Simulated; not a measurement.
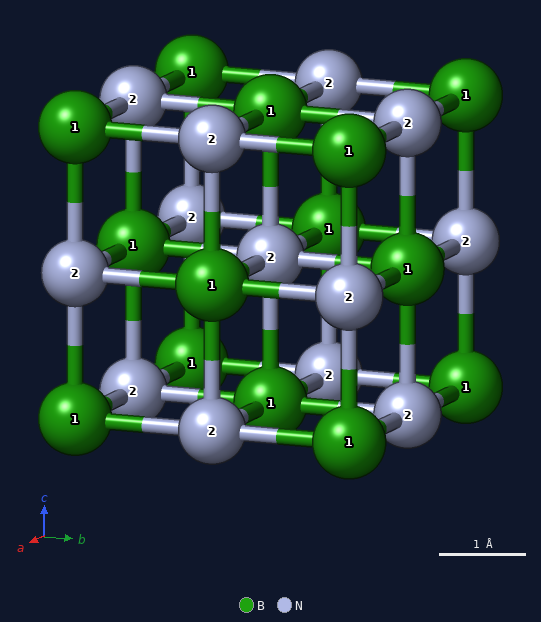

**Figure 1.** The structure as given in the input (ball-and-stick view of the cell 4 times as large as that of the calculation, set on its symmetry axes, seen slightly off an axis; atoms are numbered from 1 in the order of the input). An atom can appear more than once, as a periodic image.

## Geometry relaxation of BN (part 1 of 2)

- system: BN (Fm-3m, 2 atoms in the cell)
- method: DFT, PBEsol, plane waves, PAW, no spin polarisation

The structure was built on a prototype by a generator. The geometry comes from this level: PBE. Figures and captions count atoms from 1; the log counts them from 0 in places.

What the program printed:
```
Engine: dft, aarch64-unknown-linux-gnu
Pseudopotentials: kind: paw
Pseudopotential: B, paw, valence charge 3, recommended cutoff 420 eV (normal), B.paw
Pseudopotential: N, paw, valence charge 5, recommended cutoff 420 eV (normal), N.paw
Functional definition: PBEsol
  exchange = pbesol_x
  correlation = pbesol_c
Crystal: 2 atoms, lattice volume = 10.751 Å³
Basis set: ecut = 420 eV, 181 PW (Γ), exchange–correlation on 36×36×36 points (8 copies of the dense FFT grid, shifted against one another)
Bands: 8, of which v1, the nominal top of the filled ones, is band 4 counted from 1 (3 counted from 0)
Symmetry: 48 space group operations
Space group: Fm-3m (ITA 225), of the structure as read, at distance tolerance 2.2e-5 Å
k-points: 72 of 1728
Non-local potential: B, projectors of the file, l = 0: 2, l = 1: 2, l = 2: 1
Non-local potential: N, projectors of the file, l = 0: 2, l = 1: 2, l = 2: 1
PAW form: soft (Blöchl's): semilocal exchange-correlation on the pseudo side does not see the compensation charge
PAW frozen core: B, regenerated for the run's functional, and the local potential with it (the file was generated under x = pbe(κ = 0.804, μ = 0.2195149727645171), c = pbe(β = 0.06672455060314922))
PAW frozen core: N, regenerated for the run's functional, and the local potential with it (the file was generated under x = pbe(κ = 0.804, μ = 0.2195149727645171), c = pbe(β = 0.06672455060314922))
PAW one-centre angular grid: B, 110 points (default); XC on 64 Gauss nodes
PAW one-centre angular grid: N, 110 points (default); XC on 64 Gauss nodes
Initial density: superposition of atomic densities (neutral atoms: chi_scale 0, normalization atom), corrected by the library's trained network
Initial wavefunctions: pseudopotential atomic-orbital guess
Functional: x = pbesol(κ = 0.804, μ = 0.12345679012345678), c = pbesol(β = 0.046)
SCF iter   1: F=—  HF=-530.464946 eV  |F-HF|=—  |Δ(HF+E_count)|=         —  Δρ=5.15e-3  dr2=1.81e-3  ethr=1.77e-3  ⟨swp⟩=4.7  Hψ=3704  notcnv=0
preconditioner: auto → none  [insulator: Δε(μ)=1.190 eV  Ē_g=18.453 eV  σ=0.020 eV  W_gap=1.00  n_scr=0 (ndim 8)  ℏωp=32.0 eV  f_vac=0.000  D(μ)=0.00/eV (n_scr^D=0)  ε∞_Penn≈4.0]
SCF iter   2: F=—  HF=-530.464811 eV  |F-HF|=—  |Δ(HF+E_count)|=   1.35e-4  Δρ=2.22e-3  dr2=2.84e-4  ethr=2.26e-5  ⟨swp⟩=2.0  Hψ=1358  notcnv=0
SCF iter   3: F=—  HF=-530.464856 eV  |F-HF|=—  |Δ(HF+E_count)|=   4.47e-5  Δρ=2.30e-4  dr2=2.36e-6  ethr=3.55e-6  ⟨swp⟩=1.6  Hψ=664  notcnv=0
SCF iter   4: F=—  HF=-530.464857 eV  |F-HF|=—  |Δ(HF+E_count)|=   1.34e-6  Δρ=1.49e-5  dr2=6.96e-9  ethr=2.95e-8  ⟨swp⟩=1.8  Hψ=724  notcnv=0
iter 5 did not close the SCF: its close was put off for the readings that it lacked (scf_convergence_deferred on its scf_iter line)
SCF iter   5: F=-530.464857 eV  HF=-530.464857 eV  |F-HF|=8.53e-12  |Δ(HF+E_count)|=   3.75e-9  Δρ=1.23e-6  dr2=8.14e-11  ethr=8.70e-11  ⟨swp⟩=2.2  Hψ=830  notcnv=0
SCF iter   6: F=-530.464857 eV  HF=-530.464857 eV  |F-HF|=2.27e-13  |Δ(HF+E_count)|=  1.06e-11  Δρ=9.68e-8  dr2=3.74e-13  ethr=1.02e-12  ⟨swp⟩=3.7  Hψ=2282  notcnv=0
SCF 1 converged in 6 iterations: F = -530.464857 eV  dr2 = 3.74e-13
  greatest PAW one-centre occupation: 0.785 electrons in one spin orbital (limit 2), on the N atom at site 1 (counted from 0), in its partial waves of l = 0
relax step   1: F+E_penalty+E_count = -530.46485739 eV  Δ(F+E_penalty+E_count) = +0.000e0 eV  max|allowed force component| = 4.503e-30 eV/Å  Δτ_max = 0.0000 Å  P = -6.872 GPa  Ω = 10.751 Å³  (6 SCF iters, accepted)
Crystal: 2 atoms, lattice volume = 10.655 Å³
Initial density: handed on by an earlier stage of this run
Initial wavefunctions: those handed on with the density
iter 1 solved again at ethr=4.22e-6 eV; its pass at ethr=3.10e-3 eV (dr2=3.38e-4 eV) is discarded
SCF iter   1: F=—  HF=-530.468801 eV  |F-HF|=—  |Δ(HF+E_count)|=         —  Δρ=2.00e-3  dr2=3.27e-4  ethr=4.22e-6  ⟨swp⟩=1.0  Hψ=4212  notcnv=0
preconditioner: auto → none  [insulator: Δε(μ)=1.234 eV  Ē_g=18.576 eV  σ=0.020 eV  W_gap=1.00  n_scr=0 (ndim 8)  ℏωp=32.2 eV  f_vac=0.000  D(μ)=0.00/eV (n_scr^D=0)  ε∞_Penn≈4.0]
SCF iter   2: F=—  HF=-530.468718 eV  |F-HF|=—  |Δ(HF+E_count)|=   8.28e-5  Δρ=7.54e-4  dr2=4.66e-5  ethr=4.09e-6  ⟨swp⟩=1.1  Hψ=592  notcnv=0
SCF iter   3: F=—  HF=-530.468708 eV  |F-HF|=—  |Δ(HF+E_count)|=   1.05e-5  Δρ=8.49e-5  dr2=3.10e-7  ethr=5.82e-7  ⟨swp⟩=2.1  Hψ=818  notcnv=0
iter 4 did not close the SCF: its close was put off for the readings that it lacked (scf_convergence_deferred on its scf_iter line)
SCF iter   4: F=-530.468708 eV  HF=-530.468708 eV  |F-HF|=2.49e-9  |Δ(HF+E_count)|=   8.01e-8  Δρ=7.58e-6  dr2=3.52e-9  ethr=3.88e-9  ⟨swp⟩=1.2  Hψ=614  notcnv=0
iter 5 did not close the SCF: its close was put off for the readings that it lacked (scf_convergence_deferred on its scf_iter line)
SCF iter   5: F=-530.468708 eV  HF=-530.468708 eV  |F-HF|=1.14e-12  |Δ(HF+E_count)|=  9.39e-10  Δρ=2.69e-7  dr2=3.41e-12  ethr=4.40e-11  ⟨swp⟩=2.5  Hψ=827  notcnv=0
SCF iter   6: F=-530.468708 eV  HF=-530.468708 eV  |F-HF|=0.00e0  |Δ(HF+E_count)|=  2.16e-12  Δρ=2.70e-8  dr2=4.01e-14  ethr=1.00e-12  ⟨swp⟩=3.5  Hψ=2096  notcnv=0
SCF 2 converged in 6 iterations: F = -530.468708 eV  dr2 = 4.01e-14
relax step   2: F+E_penalty+E_count = -530.46870795 eV  Δ(F+E_penalty+E_count) = -3.851e-3 eV  max|allowed force component| = 1.039e-29 eV/Å  Δτ_max = 0.0000 Å  P = -3.357 GPa  Ω = 10.655 Å³  energy of the carried Pulay correction = +7.705e-4 eV  (6 SCF iters, dr2 threshold 2.00e-7 eV, accepted)
Crystal: 2 atoms, lattice volume = 10.564 Å³
iter 1 solved again at ethr=3.81e-6 eV; its pass at ethr=3.10e-3 eV (dr2=3.04e-4 eV) is discarded
SCF iter   1: F=—  HF=-530.470452 eV  |F-HF|=—  |Δ(HF+E_count)|=         —  Δρ=1.92e-3  dr2=2.95e-4  ethr=3.81e-6  ⟨swp⟩=1.0  Hψ=4197  notcnv=0
preconditioner: auto → none  [insulator: Δε(μ)=1.297 eV  Ē_g=18.707 eV  σ=0.020 eV  W_gap=1.00  n_scr=0 (ndim 8)  ℏωp=32.3 eV  f_vac=0.000  D(μ)=0.00/eV (n_scr^D=0)  ε∞_Penn≈4.0]
SCF iter   2: F=—  HF=-530.470377 eV  |F-HF|=—  |Δ(HF+E_count)|=   7.52e-5  Δρ=7.20e-4  dr2=4.19e-5  ethr=3.68e-6  ⟨swp⟩=1.1  Hψ=596  notcnv=0
SCF iter   3: F=—  HF=-530.470367 eV  |F-HF|=—  |Δ(HF+E_count)|=   9.74e-6  Δρ=8.12e-5  dr2=2.74e-7  ethr=5.24e-7  ⟨swp⟩=2.1  Hψ=819  notcnv=0
iter 4 did not close the SCF: its close was put off for the readings that it lacked (scf_convergence_deferred on its scf_iter line)
SCF iter   4: F=-530.470368 eV  HF=-530.470368 eV  |F-HF|=1.79e-9  |Δ(HF+E_count)|=   7.36e-8  Δρ=6.60e-6  dr2=2.59e-9  ethr=3.42e-9  ⟨swp⟩=1.1  Hψ=598  notcnv=0
iter 5 did not close the SCF: its close was put off for the readings that it lacked (scf_convergence_deferred on its scf_iter line)
SCF iter   5: F=-530.470368 eV  HF=-530.470368 eV  |F-HF|=1.14e-12  |Δ(HF+E_count)|=  6.91e-10  Δρ=2.74e-7  dr2=3.51e-12  ethr=3.24e-11  ⟨swp⟩=2.5  Hψ=838  notcnv=0
SCF iter   6: F=-530.470368 eV  HF=-530.470368 eV  |F-HF|=1.14e-13  |Δ(HF+E_count)|=  2.16e-12  Δρ=2.91e-8  dr2=4.92e-14  ethr=1.00e-12  ⟨swp⟩=3.5  Hψ=2089  notcnv=0
SCF 3 converged in 6 iterations: F = -530.470368 eV  dr2 = 4.92e-14
  greatest PAW one-centre occupation: 0.786 electrons in one spin orbital (limit 2), on the N atom at site 1 (counted from 0), in its partial waves of l = 0
relax step   3: F+E_penalty+E_count = -530.47036754 eV  Δ(F+E_penalty+E_count) = -1.660e-3 eV  max|allowed force component| = 1.561e-30 eV/Å  Δτ_max = 0.0000 Å  P = +0.079 GPa  Ω = 10.564 Å³  energy of the carried Pulay correction = +1.500e-3 eV  (6 SCF iters, dr2 threshold 2.00e-7 eV, accepted)
Crystal: 2 atoms, lattice volume = 10.566 Å³
iter 1 solved again at ethr=2.03e-9 eV; its pass at ethr=3.10e-3 eV (dr2=1.62e-7 eV) is discarded
SCF iter   1: F=—  HF=-530.470350 eV  |F-HF|=—  |Δ(HF+E_count)|=         —  Δρ=4.42e-5  dr2=1.57e-7  ethr=2.03e-9  ⟨swp⟩=1.0  Hψ=4114  notcnv=0
preconditioner: auto → none  [insulator: Δε(μ)=1.281 eV  Ē_g=18.701 eV  σ=0.020 eV  W_gap=1.00  n_scr=0 (ndim 8)  ℏωp=32.3 eV  f_vac=0.000  D(μ)=0.00/eV (n_scr^D=0)  ε∞_Penn≈4.0]
SCF iter   2: F=—  HF=-530.470351 eV  |F-HF|=—  |Δ(HF+E_count)|=   1.28e-6  Δρ=1.66e-5  dr2=2.23e-8  ethr=1.96e-9  ⟨swp⟩=1.1  Hψ=594  notcnv=0
iter 3 did not close the SCF: its close was put off for the readings that it lacked (scf_convergence_deferred on its scf_iter line)
SCF iter   3: F=-530.470351 eV  HF=-530.470351 eV  |F-HF|=2.92e-11  |Δ(HF+E_count)|=   5.56e-9  Δρ=1.87e-6  dr2=1.45e-10  ethr=2.79e-10  ⟨swp⟩=2.1  Hψ=818  notcnv=0
iter 4 did not close the SCF: its close was put off for the readings that it lacked (scf_convergence_deferred on its scf_iter line)
SCF iter   4: F=-530.470351 eV  HF=-530.470351 eV  |F-HF|=7.96e-13  |Δ(HF+E_count)|=  3.32e-11  Δρ=1.53e-7  dr2=1.39e-12  ethr=1.81e-12  ⟨swp⟩=1.1  Hψ=594  notcnv=0
iter 5 did not close the SCF: its close was put off for the readings that it lacked (scf_convergence_deferred on its scf_iter line)
SCF iter   5: F=-530.470351 eV  HF=-530.470351 eV  |F-HF|=1.14e-13  |Δ(HF+E_count)|=  3.41e-13  Δρ=6.82e-9  dr2=2.66e-15  ethr=1.00e-12  ⟨swp⟩=1.0  Hψ=576  notcnv=0
iter 6 did not close the SCF: its close was put off for the readings that it lacked (scf_convergence_deferred on its scf_iter line)
SCF iter   6: F=-530.470351 eV  HF=-530.470351 eV  |F-HF|=2.27e-13  |Δ(HF+E_count)|=  1.14e-13  Δρ=2.02e-9  dr2=3.35e-16  ethr=1.00e-12  ⟨swp⟩=1.0  Hψ=576  notcnv=0
SCF iter   7: F=-530.470351 eV  HF=-530.470351 eV  |F-HF|=1.14e-13  |Δ(HF+E_count)|=  1.14e-13  Δρ=4.47e-10  dr2=1.62e-17  ethr=1.00e-12  ⟨swp⟩=1.9  Hψ=1594  notcnv=0
SCF 4 converged in 7 iterations: F = -530.470351 eV  dr2 = 1.62e-17
relax step   4: F+E_penalty+E_count = -530.47035134 eV  Δ(F+E_penalty+E_count) = +1.620e-5 eV  max|allowed force component| = 1.520e-30 eV/Å  Δτ_max = 0.0000 Å  P = -0.001 GPa  Ω = 10.566 Å³  energy of the carried Pulay correction = +1.483e-3 eV  (7 SCF iters, accepted)
Initial wavefunctions: pseudopotential atomic-orbital guess (no wavefunctions were taken with the density)
iter 1 solved again at ethr=3.20e-8 eV; its pass at ethr=3.10e-3 eV (dr2=2.56e-6 eV) is discarded
SCF iter   1: F=—  HF=-530.469018 eV  |F-HF|=—  |Δ(HF+E_count)|=         —  Δρ=1.48e-4  dr2=3.27e-7  ethr=3.20e-8  ⟨swp⟩=2.8  Hψ=5361  notcnv=0
preconditioner: auto → none  [insulator: Δε(μ)=1.280 eV  Ē_g=18.701 eV  σ=0.020 eV  W_gap=1.00  n_scr=0 (ndim 8)  ℏωp=32.3 eV  f_vac=0.000  D(μ)=0.00/eV (n_scr^D=0)  ε∞_Penn≈4.0]
SCF iter   2: F=—  HF=-530.469021 eV  |F-HF|=—  |Δ(HF+E_count)|=   2.75e-6  Δρ=7.05e-5  dr2=6.25e-8  ethr=4.09e-9  ⟨swp⟩=2.0  Hψ=812  notcnv=0
SCF iter   3: F=—  HF=-530.469021 eV  |F-HF|=—  |Δ(HF+E_count)|=   7.87e-8  Δρ=5.14e-6  dr2=4.06e-10  ethr=7.82e-10  ⟨swp⟩=2.3  Hψ=864  notcnv=0
iter 4 did not close the SCF: its close was put off for the readings that it lacked (scf_convergence_deferred on its scf_iter line)
SCF iter   4: F=-530.469021 eV  HF=-530.469021 eV  |F-HF|=6.82e-13  |Δ(HF+E_count)|=  6.38e-10  Δρ=2.53e-7  dr2=2.23e-12  ethr=5.08e-12  ⟨swp⟩=1.8  Hψ=750  notcnv=0
iter 5 did not close the SCF: its close was put off for the readings that it lacked (scf_convergence_deferred on its scf_iter line)
SCF iter   5: F=-530.469021 eV  HF=-530.469021 eV  |F-HF|=0.00e0  |Δ(HF+E_count)|=  9.09e-13  Δρ=1.57e-8  dr2=1.73e-14  ethr=1.00e-12  ⟨swp⟩=1.0  Hψ=576  notcnv=0
iter 6 did not close the SCF: its close was put off for the readings that it lacked (scf_convergence_deferred on its scf_iter line)
SCF iter   6: F=-530.469021 eV  HF=-530.469021 eV  |F-HF|=1.14e-13  |Δ(HF+E_count)|=  1.14e-13  Δρ=2.05e-9  dr2=1.52e-16  ethr=1.00e-12  ⟨swp⟩=1.0  Hψ=576  notcnv=0
iter 7 did not close the SCF: its close was put off for the readings that it lacked (scf_convergence_deferred on its scf_iter line)
SCF iter   7: F=-530.469021 eV  HF=-530.469021 eV  |F-HF|=0.00e0  |Δ(HF+E_count)|=  1.14e-13  Δρ=4.51e-10  dr2=1.32e-17  ethr=1.00e-12  ⟨swp⟩=1.0  Hψ=576  notcnv=0
SCF iter   8: F=-530.469021 eV  HF=-530.469021 eV  |F-HF|=0.00e0  |Δ(HF+E_count)|=    0.00e0  Δρ=8.57e-11  dr2=5.79e-19  ethr=1.00e-12  ⟨swp⟩=1.3  Hψ=1462  notcnv=0
SCF 5 converged in 8 iterations: F = -530.469021 eV  dr2 = 5.79e-19
relax step   5: F+E_penalty+E_count = -530.46902082 eV  Δ(F+E_penalty+E_count) = +1.331e-3 eV  max|allowed force component| = 2.005e-30 eV/Å  Δτ_max = 0.0000 Å  P = -0.216 GPa  Ω = 10.566 Å³  stress off target by 2.16e-1 GPa  SCF on the basis re-selected at this cell (its energy is not comparable with the rows above)  (8 SCF iters)
basis re-selected at this cell: Δ(F+E_penalty+E_count) = +1.331e-3 eV, ΔP = -0.215 GPa vs the last step (what re-selecting the basis moved, of the pressure what is left beyond the Pulay correction that the steps carried, after the strain that the cell walked since its last selection, with what the two solves' SCF thresholds leave and, on support functions, any second-order correction that the steps lacked; it is no measure of the basis error at this ecutwfc). This SCF's stress stands 2.16e-1 GPa from its target on what of the cell is left free (relax.cell.stress_tol is 5.00e-2 GPa) and its largest allowed force component is 2.01e-30 eV/Å (relax.f_tol is 5.00e-3 eV/Å): not within both, so this SCF does not close the relaxation
Crystal: 2 atoms, lattice volume = 10.561 Å³
iter 1 solved again at ethr=1.48e-8 eV; its pass at ethr=3.10e-3 eV (dr2=1.18e-6 eV) is discarded
SCF iter   1: F=—  HF=-530.469068 eV  |F-HF|=—  |Δ(HF+E_count)|=         —  Δρ=1.19e-4  dr2=1.14e-6  ethr=1.48e-8  ⟨swp⟩=1.0  Hψ=4114  notcnv=0
preconditioner: auto → none  [insulator: Δε(μ)=1.285 eV  Ē_g=18.710 eV  σ=0.020 eV  W_gap=1.00  n_scr=0 (ndim 8)  ℏωp=32.3 eV  f_vac=0.000  D(μ)=0.00/eV (n_scr^D=0)  ε∞_Penn≈4.0]
SCF iter   2: F=—  HF=-530.469069 eV  |F-HF|=—  |Δ(HF+E_count)|=   1.03e-6  Δρ=4.49e-5  dr2=1.63e-7  ethr=1.43e-8  ⟨swp⟩=1.2  Hψ=600  notcnv=0
iter 3 did not close the SCF: its close was put off for the readings that it lacked (scf_convergence_deferred on its scf_iter line)
SCF iter   3: F=-530.469069 eV  HF=-530.469069 eV  |F-HF|=2.21e-10  |Δ(HF+E_count)|=   4.05e-8  Δρ=5.04e-6  dr2=1.05e-9  ethr=2.03e-9  ⟨swp⟩=2.1  Hψ=821  notcnv=0
iter 4 did not close the SCF: its close was put off for the readings that it lacked (scf_convergence_deferred on its scf_iter line)
SCF iter   4: F=-530.469069 eV  HF=-530.469069 eV  |F-HF|=6.93e-12  |Δ(HF+E_count)|=  2.94e-10  Δρ=4.06e-7  dr2=9.80e-12  ethr=1.32e-11  ⟨swp⟩=1.1  Hψ=593  notcnv=0
iter 5 did not close the SCF: its close was put off for the readings that it lacked (scf_convergence_deferred on its scf_iter line)
SCF iter   5: F=-530.469069 eV  HF=-530.469069 eV  |F-HF|=1.14e-13  |Δ(HF+E_count)|=  2.61e-12  Δρ=1.77e-8  dr2=1.89e-14  ethr=1.00e-12  ⟨swp⟩=1.0  Hψ=577  notcnv=0
iter 6 did not close the SCF: its close was put off for the readings that it lacked (scf_convergence_deferred on its scf_iter line)
SCF iter   6: F=-530.469069 eV  HF=-530.469069 eV  |F-HF|=0.00e0  |Δ(HF+E_count)|=  1.14e-13  Δρ=5.45e-9  dr2=2.47e-15  ethr=1.00e-12  ⟨swp⟩=1.0  Hψ=576  notcnv=0
SCF iter   7: F=-530.469069 eV  HF=-530.469069 eV  |F-HF|=0.00e0  |Δ(HF+E_count)|=    0.00e0  Δρ=1.30e-9  dr2=1.37e-16  ethr=1.00e-12  ⟨swp⟩=2.0  Hψ=1714  notcnv=0
SCF 6 converged in 7 iterations: F = -530.469069 eV  dr2 = 1.37e-16
relax step   6: F+E_penalty+E_count = -530.46906909 eV  Δ(F+E_penalty+E_count) = -4.827e-5 eV  max|allowed force component| = 1.854e-29 eV/Å  Δτ_max = 0.0000 Å  P = -0.002 GPa  Ω = 10.561 Å³  energy of the carried Pulay correction = +4.449e-5 eV  (7 SCF iters, dr2 threshold 1.16e-7 eV, accepted)
iter 1 solved again at ethr=3.78e-8 eV; its pass at ethr=3.10e-3 eV (dr2=3.02e-6 eV) is discarded
SCF iter   1: F=—  HF=-530.469068 eV  |F-HF|=—  |Δ(HF+E_count)|=         —  Δρ=7.14e-7  dr2=3.43e-11  ethr=3.78e-8  ⟨swp⟩=2.7  Hψ=5343  notcnv=0
eigensolver tolerance schedule: the retry pair's looser diagonalisation over-reported the residual by 87994.19 of it (diagonalisation noise at an unbounded share of the residual, at the tolerance the schedule requests for it); recorded, not acted on — ethr = c·dr2/N_el stays at c = 1.0e-1
preconditioner: auto → none  [insulator: Δε(μ)=1.284 eV  Ē_g=18.709 eV  σ=0.020 eV  W_gap=1.00  n_scr=0 (ndim 8)  ℏωp=32.3 eV  f_vac=0.000  D(μ)=0.00/eV (n_scr^D=0)  ε∞_Penn≈4.0]
SCF iter   2: F=—  HF=-530.469069 eV  |F-HF|=—  |Δ(HF+E_count)|=   1.26e-6  Δρ=4.09e-7  dr2=1.11e-11  ethr=1.00e-12  ⟨swp⟩=3.0  Hψ=1003  notcnv=0
iter 3 did not close the SCF: its close was put off for the readings that it lacked (scf_convergence_deferred on its scf_iter line)
SCF iter   3: F=-530.469069 eV  HF=-530.469069 eV  |F-HF|=1.71e-12  |Δ(HF+E_count)|=  1.93e-12  Δρ=2.57e-7  dr2=4.40e-12  ethr=1.00e-12  ⟨swp⟩=1.0  Hψ=576  notcnv=0
iter 4 did not close the SCF: its close was put off for the readings that it lacked (scf_convergence_deferred on its scf_iter line)
SCF iter   4: F=-530.469069 eV  HF=-530.469069 eV  |F-HF|=6.82e-13  |Δ(HF+E_count)|=  7.96e-13  Δρ=1.45e-7  dr2=1.42e-12  ethr=1.00e-12  ⟨swp⟩=1.0  Hψ=576  notcnv=0
iter 5 did not close the SCF: its close was put off for the readings that it lacked (scf_convergence_deferred on its scf_iter line)
SCF iter   5: F=-530.469069 eV  HF=-530.469069 eV  |F-HF|=3.41e-13  |Δ(HF+E_count)|=  1.14e-13  Δρ=1.19e-7  dr2=9.59e-13  ethr=1.00e-12  ⟨swp⟩=1.0  Hψ=576  notcnv=0
iter 6 did not close the SCF: its close was put off for the readings that it lacked (scf_convergence_deferred on its scf_iter line)
SCF iter   6: F=-530.469069 eV  HF=-530.469069 eV  |F-HF|=1.14e-13  |Δ(HF+E_count)|=  2.27e-13  Δρ=6.92e-8  dr2=3.22e-13  ethr=1.00e-12  ⟨swp⟩=1.0  Hψ=576  notcnv=0
SCF iter   7: F=-530.469069 eV  HF=-530.469069 eV  |F-HF|=0.00e0  |Δ(HF+E_count)|=  1.14e-13  Δρ=2.78e-8  dr2=5.18e-14  ethr=1.00e-12  ⟨swp⟩=2.8  Hψ=1852  notcnv=0
SCF 7 converged in 7 iterations: F = -530.469069 eV  dr2 = 5.18e-14
relax step   7: F+E_penalty+E_count = -530.46906909 eV  Δ(F+E_penalty+E_count) = +0.000e0 eV  max|allowed force component| = 2.051e-29 eV/Å  Δτ_max = 0.0000 Å  P = -0.005 GPa  Ω = 10.561 Å³  stress off target by 5.00e-3 GPa  SCF on the basis re-selected at this cell (its energy is not comparable with the rows above)  (7 SCF iters)
```

The PBEsol relaxation behind this (2 atoms in its input) took 3 s on 2 threads of Arm Neoverse V1, with a peak memory of 0.27 GiB. The command was `dft run input.yaml --threads 2 --pin off --max-ram 2211MiB --backend cpu --events-out ev --progress --plain --runs-dir out`. The host was shared with other jobs. The program was a development build.
